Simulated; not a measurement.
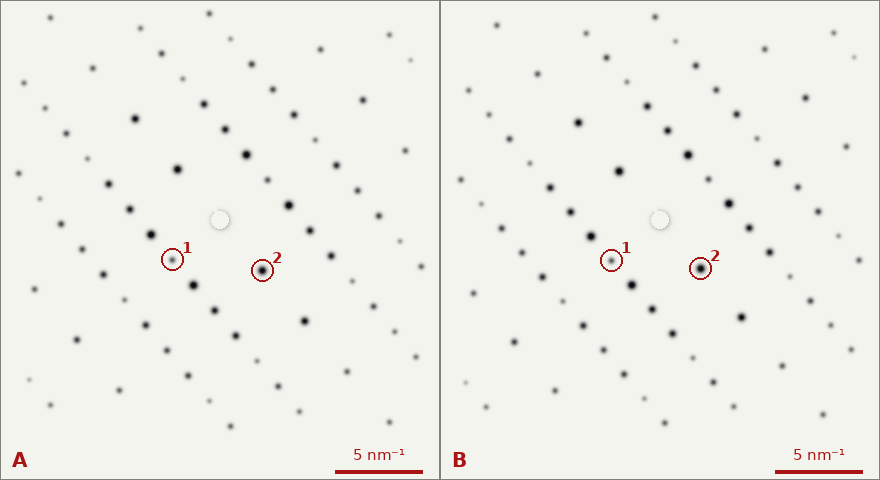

Kinematic electron diffraction patterns (200 kV, B = 0.5 Å², same scale) along [100] of the run's own cell, for the start and the end of one relaxation of HfN with DFT PBE, scalar-relativistic, plane waves, PAW. k mesh 12×12×9. The start is a generated model structure, and the relaxation ends in the nearest stationary point of its symmetry, not necessarily the ground state. Spot 1 is 0 -1 0 and spot 2 is 0 0 -2 in both.

Start structure:

```
CELL_PARAMETERS angstrom
3.21599 0.00000 0.00000
-1.60800 2.78513 0.00000
0.00000 0.00000 5.25045
ATOMIC_POSITIONS crystal
Hf 0.00000 0.00000 0.00000
N 0.66667 0.33333 0.25000
Hf 0.33333 0.66667 0.50000
N 0.66667 0.33333 0.75000
```

Q: Which pattern belongs to the start structure, and which to the relaxed one?

A: A is the start: its cell gives d(1) = 2.785 Å, d(2) = 2.625 Å and an angle of 90.0°. B is the relaxed structure, with d(1) = 2.735 Å (-1.8 %), d(2) = 2.728 Å (+3.9 %) and 90.0°.

Q: What did the relaxation do to the structure and the energy?

A: The volume changed by +0.2 % to 11.78 Å³ an atom; the fractional coordinates hardly changed; the space group stayed P6_3/mmc (No. 194); the free energy fell by 33 meV an atom. Relaxed cell: a = 3.158 Å, b = 3.158 Å, c = 5.457 Å, α = 90.00°, β = 90.00°, γ = 120.00°.

The PBE cell relaxation behind this (4 atoms in its input) needed 74 s of wall time on one thread of Arm Neoverse V1, with a peak memory of 0.43 GiB. The command was `dft run input.yaml --threads 1 --pin off --max-ram 2560MiB --backend cpu --events-out ev --progress --plain --runs-dir out`. The host was shared with other jobs. The program was a development build.
